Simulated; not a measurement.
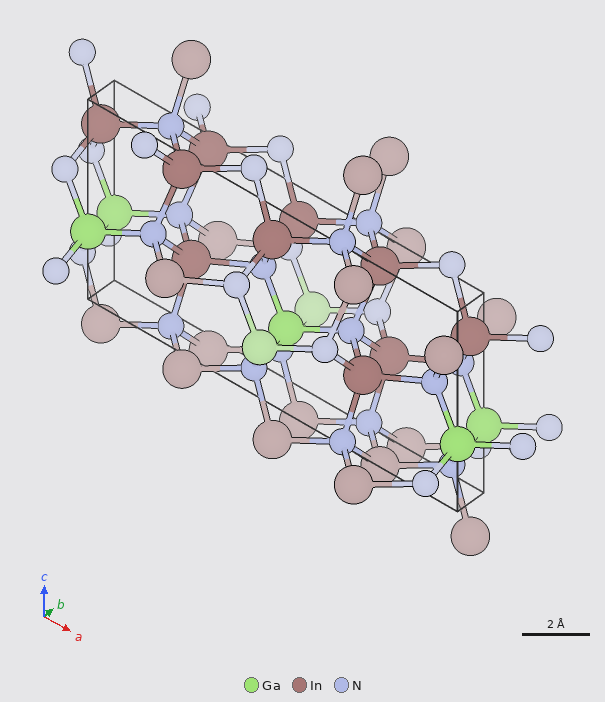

**Figure 1.** The starting structure (ball-and-stick view of the cell 2 times as large as that of the calculation, set on its symmetry axes, seen slightly off an axis; neighbours outside the cell are drawn fainter). An atom can appear more than once, as a periodic image. Near neighbours in the periodic cell (some may lie outside the picture): Ga has 4 N at 1.99 to 2.06 Å; In has 4 N at 2.13 to 2.22 Å; N has 1 Ga at 1.99 to 2.00 Å and 3 In at 2.16 to 2.20 Å; N has 4 In at 2.13 to 2.15 Å; N has 2 Ga at 2.06 Å and 2 In at 2.21 to 2.22 Å.

# Geometry relaxation, with input and output: In$_{3}$GaN$_{4}$ (part 1 of 2)

In$_{3}$GaN$_{4}$ (Cm, 8 atoms in the cell), computed with DFT, r2SCAN, plane waves, PAW, no spin polarisation.

The structure was built on a prototype by a generator; it need not be a known phase. The geometry comes from this level: PBE.

## The program's output
```
Engine: dft, aarch64-unknown-linux-gnu
Pseudopotentials: kind: paw
Pseudopotential: Ga, paw, valence charge 13, recommended cutoff 500 eV (meta_gga), Ga.paw
Pseudopotential: In, paw, valence charge 13, recommended cutoff 500 eV (meta_gga), In.paw
Pseudopotential: N, paw, valence charge 5, recommended cutoff 500 eV (meta_gga), N.paw
Functional definition: r2SCAN
  parameter k0 = 0.174
  parameter k1 = 0.065
  parameter a1 = 4.9479
  exchange = r2scan_x(k0 = k0, k1 = k1, a1 = a1)
  correlation = r2scan_c
Crystal: 8 atoms, lattice volume = 119.443 Å³
Basis set: ecut = 500 eV, 3033 PW (Γ), exchange–correlation on 200×200×180 points (64 copies of the dense FFT grid, shifted against one another)
Bands: 44, of which v1, the nominal top of the filled ones, is band 36 counted from 1 (35 counted from 0)
Symmetry: 2 space group operations
Space group: Cm (ITA 8), of the structure as read, at distance tolerance 4.9e-5 Å
k-points: 78 of 256 (time reversal used)
Non-local potential: Ga, projectors of the file, l = 0: 2, l = 1: 2, l = 2: 3, l = 3: 1
Non-local potential: In, projectors of the file, l = 0: 2, l = 1: 2, l = 2: 2, l = 3: 2
Non-local potential: N, projectors of the file, l = 0: 2, l = 1: 2, l = 2: 1
PAW form: soft (Blöchl's): semilocal exchange-correlation on the pseudo side does not see the compensation charge
PAW frozen core: Ga, regenerated for the run's functional (the file was generated under x = pbe(κ = 0.804, μ = 0.2195149727645171), c = pbe(β = 0.06672455060314922))
PAW frozen core: In, regenerated for the run's functional (the file was generated under x = pbe(κ = 0.804, μ = 0.2195149727645171), c = pbe(β = 0.06672455060314922))
PAW frozen core: N, regenerated for the run's functional (the file was generated under x = pbe(κ = 0.804, μ = 0.2195149727645171), c = pbe(β = 0.06672455060314922))
PAW one-centre angular grid: Ga, 590 points (default); XC on 160 Gauss nodes
PAW one-centre angular grid: In, 590 points (default); XC on 289 of its mesh's 2783 points in the sphere
PAW one-centre angular grid: N, 302 points (default); XC on 160 Gauss nodes
Initial density: superposition of atomic densities (neutral atoms: chi_scale 0, normalization atom), corrected by the library's trained network
Initial wavefunctions: pseudopotential atomic-orbital guess
Functional: x = r2scan, c = r2scan; τ floored in thin density (d = 2e-4 eV/Å³)
SCF iter   1: F=—  HF=-22166.357954 eV  |F-HF|=—  |Δ(HF+E_count)|=         —  Δρ=9.72e-3  dr2=5.76e-2  dr2_τ=2.70e-1  ethr=1.77e-3  ⟨swp⟩=6.9  Hψ=13372  notcnv=0  defer=1
preconditioner: auto → Resta (q_TF=auto, 2.508 Å⁻¹)  ε∞=4.3  [insulator: Δε(μ)=0.208 eV  Ē_g=15.913 eV  σ=0.020 eV  W_gap=0.99  n_scr=38 (ndim 8)  ℏωp=28.8 eV  f_vac=0.014  D(μ)=0.01/eV (n_scr^D=0)  ε∞_Penn≈4.3]
SCF iter   2: F=—  HF=-22166.447315 eV  |F-HF|=—  |Δ(HF+E_count)|=   8.94e-2  Δρ=4.95e-3  dr2=1.89e-2  dr2_τ=7.27e-4  ethr=8.00e-5  ⟨swp⟩=3.0  Hψ=7588  notcnv=0  defer=261
SCF iter   3: F=—  HF=-22166.446337 eV  |F-HF|=—  |Δ(HF+E_count)|=   9.77e-4  Δρ=2.28e-3  dr2=2.77e-3  dr2_τ=3.76e-4  ethr=2.62e-5  ⟨swp⟩=2.2  Hψ=6044  notcnv=0  defer=261
SCF iter   4: F=—  HF=-22166.446234 eV  |F-HF|=—  |Δ(HF+E_count)|=   1.03e-4  Δρ=3.91e-4  dr2=1.25e-4  dr2_τ=1.52e-5  ethr=3.84e-6  ⟨swp⟩=2.0  Hψ=6099  notcnv=0  defer=261
SCF iter   5: F=—  HF=-22166.446307 eV  |F-HF|=—  |Δ(HF+E_count)|=   7.29e-5  Δρ=1.39e-4  dr2=2.59e-5  dr2_τ=2.81e-6  ethr=1.74e-7  ⟨swp⟩=2.0  Hψ=4287  notcnv=0  defer=261
SCF iter   6: F=—  HF=-22166.446210 eV  |F-HF|=—  |Δ(HF+E_count)|=   9.73e-5  Δρ=6.23e-5  dr2=4.23e-6  dr2_τ=5.50e-7  ethr=3.60e-8  ⟨swp⟩=2.0  Hψ=5795  notcnv=0  defer=261
SCF iter   7: F=—  HF=-22166.446212 eV  |F-HF|=—  |Δ(HF+E_count)|=   1.89e-6  Δρ=1.69e-5  dr2=3.10e-7  dr2_τ=2.55e-8  ethr=5.87e-9  ⟨swp⟩=2.0  Hψ=5745  notcnv=0  defer=261
SCF iter   8: F=-22166.446212 eV  HF=-22166.446212 eV  |F-HF|=9.64e-9  |Δ(HF+E_count)|=   2.53e-8  Δρ=6.08e-6  dr2=3.29e-8  dr2_τ=3.21e-9  ethr=1.39e-10  ⟨swp⟩=8.0  Hψ=21728  notcnv=0
SCF 1 converged in 8 iterations: F = -22166.446212 eV  dr2 = 3.29e-8
  greatest PAW one-centre occupation: 0.995 electrons in one spin orbital (limit 2), on the Ga atom at site 0 (counted from 0), in its partial waves of l = 2
relax step   1: F+E_penalty+E_count = -22166.44621198 eV  Δ(F+E_penalty+E_count) = +0.000e0 eV  max|allowed force component| = 6.307e-2 eV/Å  Δτ_max = 0.0000 Å  P = -4.355 GPa  Ω = 119.443 Å³  (8 SCF iters, dr2 threshold 1.00e-7 eV, accepted)
Crystal: 8 atoms, lattice volume = 115.659 Å³
Basis set: ecut = 500 eV, 2937 PW (Γ), exchange–correlation on 200×200×180 points (64 copies of the dense FFT grid, shifted against one another)
Initial density: handed on by an earlier stage of this run
Initial wavefunctions: those handed on with the density
iter 1 solved again at ethr=3.14e-5 eV; its pass at ethr=3.10e-3 eV (dr2=2.26e-2 eV) is discarded
SCF iter   1: F=—  HF=-22166.442314 eV  |F-HF|=—  |Δ(HF+E_count)|=         —  Δρ=3.89e-3  dr2=2.16e-2  dr2_τ=3.74e-2  ethr=3.14e-5  ⟨swp⟩=2.9  Hψ=16419  notcnv=0
preconditioner: auto → Resta (q_TF=auto, 2.521 Å⁻¹)  ε∞=4.3  [insulator: Δε(μ)=0.356 eV  Ē_g=16.031 eV  σ=0.020 eV  W_gap=1.00  n_scr=38 (ndim 8)  ℏωp=29.3 eV  f_vac=0.008  D(μ)=0.00/eV (n_scr^D=0)  ε∞_Penn≈4.3]
SCF iter   2: F=—  HF=-22166.496757 eV  |F-HF|=—  |Δ(HF+E_count)|=   5.44e-2  Δρ=1.84e-3  dr2=5.48e-3  dr2_τ=1.64e-4  ethr=3.00e-5  ⟨swp⟩=3.1  Hψ=7495  notcnv=0
SCF iter   3: F=—  HF=-22166.496290 eV  |F-HF|=—  |Δ(HF+E_count)|=   4.67e-4  Δρ=1.06e-3  dr2=1.03e-3  dr2_τ=1.20e-4  ethr=7.61e-6  ⟨swp⟩=2.1  Hψ=6536  notcnv=0
SCF iter   4: F=—  HF=-22166.496130 eV  |F-HF|=—  |Δ(HF+E_count)|=   1.59e-4  Δρ=3.25e-4  dr2=1.56e-4  dr2_τ=2.17e-5  ethr=1.44e-6  ⟨swp⟩=2.0  Hψ=6436  notcnv=0
SCF iter   5: F=—  HF=-22166.496019 eV  |F-HF|=—  |Δ(HF+E_count)|=   1.11e-4  Δρ=1.60e-4  dr2=4.83e-5  dr2_τ=2.15e-6  ethr=2.17e-7  ⟨swp⟩=2.0  Hψ=5950  notcnv=0
SCF iter   6: F=—  HF=-22166.496012 eV  |F-HF|=—  |Δ(HF+E_count)|=   7.20e-6  Δρ=3.17e-5  dr2=1.16e-6  dr2_τ=1.46e-7  ethr=6.71e-8  ⟨swp⟩=2.0  Hψ=4354  notcnv=0
SCF iter   7: F=-22166.496012 eV  HF=-22166.496012 eV  |F-HF|=1.79e-8  |Δ(HF+E_count)|=   2.28e-7  Δρ=1.14e-5  dr2=1.48e-7  dr2_τ=7.95e-9  ethr=1.11e-9  ⟨swp⟩=9.0  Hψ=22589  notcnv=0
SCF 2 converged in 7 iterations: F = -22166.496012 eV  dr2 = 1.48e-7
relax step   2: F+E_penalty+E_count = -22166.49601199 eV  Δ(F+E_penalty+E_count) = -4.980e-2 eV  max|allowed force component| = 1.708e-1 eV/Å  Δτ_max = 0.0074 Å  P = +0.237 GPa  Ω = 115.659 Å³  energy of the carried Pulay correction = +1.242e-3 eV  (7 SCF iters, dr2 threshold 8.00e-7 eV, accepted)
Crystal: 8 atoms, lattice volume = 115.830 Å³
Basis set: ecut = 500 eV, 2941 PW (Γ), exchange–correlation on 200×200×180 points (64 copies of the dense FFT grid, shifted against one another)
iter 1 solved again at ethr=4.56e-7 eV; its pass at ethr=3.10e-3 eV (dr2=3.29e-4 eV) is discarded
SCF iter   1: F=—  HF=-22166.497977 eV  |F-HF|=—  |Δ(HF+E_count)|=         —  Δρ=5.37e-4  dr2=3.69e-4  dr2_τ=3.94e-3  ethr=4.56e-7  ⟨swp⟩=2.5  Hψ=15711  notcnv=0
preconditioner: auto → Resta (q_TF=auto, 2.520 Å⁻¹)  ε∞=4.3  [insulator: Δε(μ)=0.325 eV  Ē_g=16.001 eV  σ=0.020 eV  W_gap=1.00  n_scr=38 (ndim 8)  ℏωp=29.3 eV  f_vac=0.011  D(μ)=0.00/eV (n_scr^D=0)  ε∞_Penn≈4.3]
SCF iter   2: F=—  HF=-22166.498391 eV  |F-HF|=—  |Δ(HF+E_count)|=   4.14e-4  Δρ=2.80e-4  dr2=9.25e-5  dr2_τ=2.92e-6  ethr=4.56e-7  ⟨swp⟩=2.0  Hψ=6342  notcnv=0
SCF iter   3: F=—  HF=-22166.498384 eV  |F-HF|=—  |Δ(HF+E_count)|=   6.93e-6  Δρ=8.69e-5  dr2=6.77e-6  dr2_τ=8.76e-7  ethr=1.28e-7  ⟨swp⟩=2.0  Hψ=5928  notcnv=0
SCF iter   4: F=—  HF=-22166.498384 eV  |F-HF|=—  |Δ(HF+E_count)|=   1.70e-7  Δρ=3.63e-5  dr2=1.19e-6  dr2_τ=1.82e-7  ethr=9.40e-9  ⟨swp⟩=2.0  Hψ=6130  notcnv=0
SCF iter   5: F=-22166.498384 eV  HF=-22166.498384 eV  |F-HF|=6.37e-8  |Δ(HF+E_count)|=   1.57e-7  Δρ=1.39e-5  dr2=1.93e-7  dr2_τ=1.25e-8  ethr=1.11e-9  ⟨swp⟩=9.0  Hψ=26702  notcnv=0
SCF 3 converged in 5 iterations: F = -22166.498384 eV  dr2 = 1.93e-7
relax step   3: F+E_penalty+E_count = -22166.49838381 eV  Δ(F+E_penalty+E_count) = -2.372e-3 eV  max|allowed force component| = 2.937e-2 eV/Å  Δτ_max = 0.0081 Å  P = -0.036 GPa  Ω = 115.830 Å³  energy of the carried Pulay correction = +1.185e-3 eV  (5 SCF iters, dr2 threshold 8.00e-7 eV, accepted)
Crystal: 8 atoms, lattice volume = 115.802 Å³
iter 1 solved again at ethr=4.13e-8 eV; its pass at ethr=3.10e-3 eV (dr2=2.97e-5 eV) is discarded
SCF iter   1: F=—  HF=-22166.498431 eV  |F-HF|=—  |Δ(HF+E_count)|=         —  Δρ=1.47e-4  dr2=3.27e-5  dr2_τ=1.85e-4  ethr=4.13e-8  ⟨swp⟩=2.2  Hψ=14638  notcnv=0
preconditioner: auto → Resta (q_TF=auto, 2.521 Å⁻¹)  ε∞=4.3  [insulator: Δε(μ)=0.328 eV  Ē_g=16.003 eV  σ=0.020 eV  W_gap=1.00  n_scr=38 (ndim 8)  ℏωp=29.3 eV  f_vac=0.011  D(μ)=0.00/eV (n_scr^D=0)  ε∞_Penn≈4.3]
SCF iter   2: F=—  HF=-22166.498472 eV  |F-HF|=—  |Δ(HF+E_count)|=   4.15e-5  Δρ=7.40e-5  dr2=5.53e-6  dr2_τ=2.39e-7  ethr=4.13e-8  ⟨swp⟩=2.0  Hψ=6166  notcnv=0
SCF iter   3: F=—  HF=-22166.498472 eV  |F-HF|=—  |Δ(HF+E_count)|=   1.83e-7  Δρ=2.73e-5  dr2=1.08e-6  dr2_τ=1.06e-7  ethr=7.67e-9  ⟨swp⟩=2.0  Hψ=5928  notcnv=0
SCF iter   4: F=—  HF=-22166.498472 eV  |F-HF|=—  |Δ(HF+E_count)|=   1.00e-8  Δρ=1.26e-5  dr2=1.75e-7  dr2_τ=3.11e-8  ethr=1.50e-9  ⟨swp⟩=2.0  Hψ=5979  notcnv=0
SCF iter   5: F=-22166.498472 eV  HF=-22166.498472 eV  |F-HF|=6.88e-10  |Δ(HF+E_count)|=   4.09e-9  Δρ=3.42e-6  dr2=1.61e-8  dr2_τ=5.78e-10  ethr=7.49e-11  ⟨swp⟩=8.0  Hψ=21044  notcnv=0
SCF 4 converged in 5 iterations: F = -22166.498472 eV  dr2 = 1.61e-8
relax step   4: F+E_penalty+E_count = -22166.49847208 eV  Δ(F+E_penalty+E_count) = -8.827e-5 eV  max|allowed force component| = 3.861e-3 eV/Å  Δτ_max = 0.0017 Å  P = -0.001 GPa  Ω = 115.802 Å³  energy of the carried Pulay correction = +1.194e-3 eV  (5 SCF iters, dr2 threshold 5.39e-8 eV, accepted)
Initial wavefunctions: pseudopotential atomic-orbital guess (no wavefunctions were taken with the density)
iter 1 solved again at ethr=2.74e-8 eV; its pass at ethr=3.10e-3 eV (dr2=1.97e-5 eV) is discarded
SCF iter   1: F=—  HF=-22166.497454 eV  |F-HF|=—  |Δ(HF+E_count)|=         —  Δρ=5.36e-5  dr2=4.95e-7  dr2_τ=1.08e-6  ethr=2.74e-8  ⟨swp⟩=4.0  Hψ=24168  notcnv=0
preconditioner: auto → Resta (q_TF=auto, 2.521 Å⁻¹)  ε∞=4.3  [insulator: Δε(μ)=0.328 eV  Ē_g=16.002 eV  σ=0.020 eV  W_gap=1.00  n_scr=38 (ndim 8)  ℏωp=29.3 eV  f_vac=0.011  D(μ)=0.00/eV (n_scr^D=0)  ε∞_Penn≈4.3]
SCF iter   2: F=—  HF=-22166.497355 eV  |F-HF|=—  |Δ(HF+E_count)|=   9.94e-5  Δρ=3.07e-5  dr2=2.37e-7  dr2_τ=8.16e-8  ethr=6.88e-10  ⟨swp⟩=2.0  Hψ=6230  notcnv=0
SCF iter   3: F=—  HF=-22166.497355 eV  |F-HF|=—  |Δ(HF+E_count)|=   2.45e-7  Δρ=5.22e-6  dr2=8.11e-9  dr2_τ=3.22e-9  ethr=3.30e-10  ⟨swp⟩=2.0  Hψ=5952  notcnv=0
SCF iter   4: F=—  HF=-22166.497355 eV  |F-HF|=—  |Δ(HF+E_count)|=   6.89e-9  Δρ=1.26e-6  dr2=1.41e-9  dr2_τ=1.48e-10  ethr=1.13e-11  ⟨swp⟩=2.0  Hψ=6236  notcnv=0
SCF iter   5: F=—  HF=-22166.497355 eV  |F-HF|=—  |Δ(HF+E_count)|=  3.97e-10  Δρ=4.35e-7  dr2=1.72e-10  dr2_τ=2.25e-11  ethr=1.96e-12  ⟨swp⟩=2.0  Hψ=6051  notcnv=0
SCF iter   6: F=-22166.497355 eV  HF=-22166.497355 eV  |F-HF|=1.09e-11  |Δ(HF+E_count)|=  1.64e-10  Δρ=1.99e-7  dr2=3.94e-11  dr2_τ=3.23e-12  ethr=1.00e-12  ⟨swp⟩=6.0  Hψ=15911  notcnv=0
SCF 5 converged in 6 iterations: F = -22166.497355 eV  dr2 = 3.94e-11
relax step   5: F+E_penalty+E_count = -22166.49735498 eV  Δ(F+E_penalty+E_count) = +1.117e-3 eV  max|allowed force component| = 3.833e-3 eV/Å  Δτ_max = 0.0000 Å  P = -0.006 GPa  Ω = 115.802 Å³  stress off target by 1.01e-2 GPa  SCF on the basis re-selected at this cell (its energy is not comparable with the rows above)  (6 SCF iters)
```

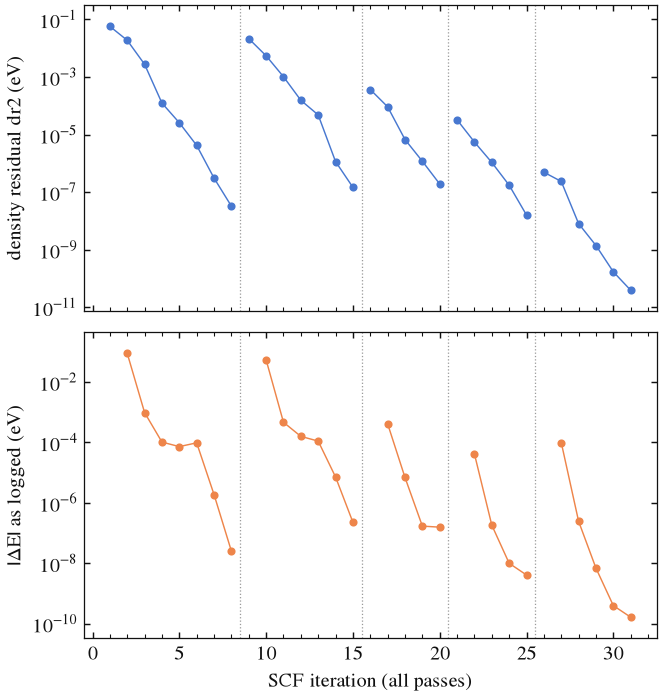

**Figure 2.** Convergence of the self-consistent field: density residual dr2 and size of the energy change against the SCF iteration. The dotted lines part the SCF passes of the relaxation: geometry steps, rejected trials and re-solves on a re-selected basis. The 5 passes take 5 to 8 iterations each, 31 in all.

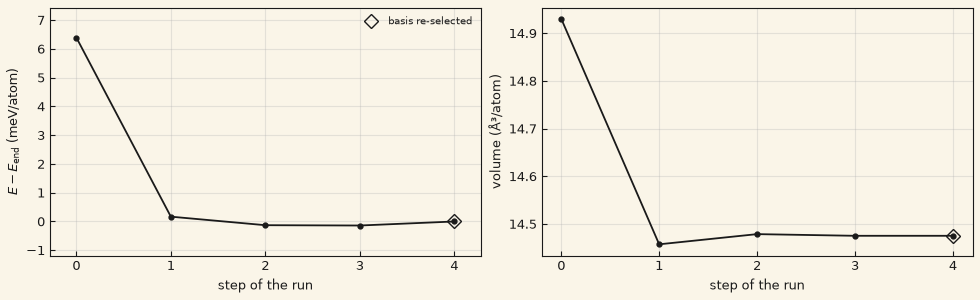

**Figure 3.** Progress of the relaxation, step by step (the first geometry is step 0 here and step 1 in the log).

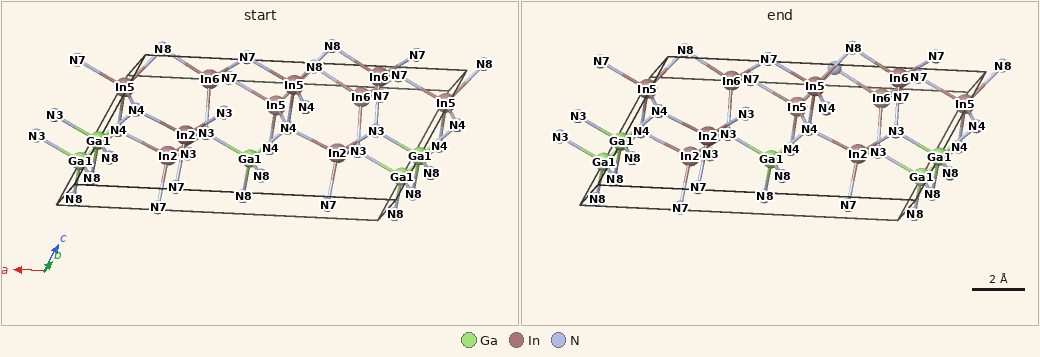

**Figure 4.** Before (left) and after (right) the relaxation, at one scale (ball-and-stick view of the cell 2 times as large as that of the calculation, set on its symmetry axes, with bonded neighbours outside it, seen at an oblique angle). Over 3 geometry steps the energy falls by 6.5 meV per atom. Largest force component: 0.063 eV/Å at the start, 0.0038 eV/Å at the end. Pressure: −4.35 GPa at the start and −0.01 GPa at the end. The largest move relative to the cell is that of N8, 0.007 Å. Largest moves by element: N 0.007 Å, In 0.005 Å, Ga 0.001 Å. Cell: a 12.820 → 12.681 Å (−1.1 %), b 3.485 → 3.450 Å (−1.0 %), c 6.052 → 5.993 Å (−1.0 %). Volume −3.0 %. Among the contacts that change: Ga1–N3 1.993 → 1.968 Å, Ga1–N4 1.995 → 1.972 Å, Ga1–N8 2.059 → 2.036 Å, N3–In6 2.180 → 2.158 Å. The space group stays Cm (No. 8). A last SCF at the same geometry on a re-selected plane-wave basis shifts the energy by +0.1 meV per atom. (Atoms are counted from 1 in the order of the input.)

```
basis re-selected at this cell: Δ(F+E_penalty+E_count) = +1.117e-3 eV, ΔP = -0.005 GPa vs the last step (what re-selecting the basis moved, of the pressure what is left beyond the Pulay correction that the steps carried, after the strain that the cell walked since its last selection, with what the two solves' SCF thresholds leave and, on support functions, any second-order correction that the steps lacked; it is no measure of the basis error at this ecutwfc). This SCF's stress stands 1.01e-2 GPa from its target on what of the cell is left free (relax.cell.stress_tol is 5.00e-2 GPa) and its largest allowed force component is 3.83e-3 eV/Å (relax.f_tol is 5.00e-3 eV/Å): within both
SCF converged after 6 iterations
Free energy (F): -22166.497355 eV
Harris-Foulkes:  -22166.497355 eV  (|F-HF|=1.09e-11)
Internal energy: -22166.497354 eV  (E = F + TS)
E sigma→0 (E₀):  -22166.497354 eV
Entropy (-TS):   -0.000001 eV (-0.000 meV/atom)
Fermi energy:    9.536848 eV
--- Per-component energies (eV) ---
  E_band       = -54.315246
  E_kinetic    = 1368.037554
  E_local      = -5821.734629  (includes V_loc(G=0)·N_el)
  E_nonlocal   = 1722.694390
  E_hartree    = 2404.940236
  E_xc         = -899.329327
  E_vxc        = -711.212564  (∫ρ·V_xc dr)
  E_paw        = -15087.818770  (= ΣΔE_a)
  E_vpaw       = -1465.862133  (= ΣTr[D̂ρ^β])
  E_aug_tail   = 0.000049  (compensation charges beyond the density's cutoff)
  E_vtau       = 43.881650  (kinetic-family band-sum trace: ∫τ·v_τ [+ j·A + Jᵃ·Aᵃ] dr)
  E_ewald      = -5855.412167
  E_core_change = 2.125309  (= ΣΔE_core)
  E_smearing   = -0.000001  (= −TS)
  E_closure    = 0.000000  (closes the sum)
  Σ components = -22166.497355   (vs F -22166.497355, Δ=0.00e0)
```

The r2SCAN relaxation behind this (8 atoms in its input) needed 1.8 min of wall time on 4 threads of Arm Neoverse V1, with a peak memory of 1.1 GiB. Launch command: `dft run input.yaml --threads 4 --pin off --max-ram 6451MiB --backend cpu --events-out ev --progress --plain --runs-dir out`. The host was shared, and the program was a development build.
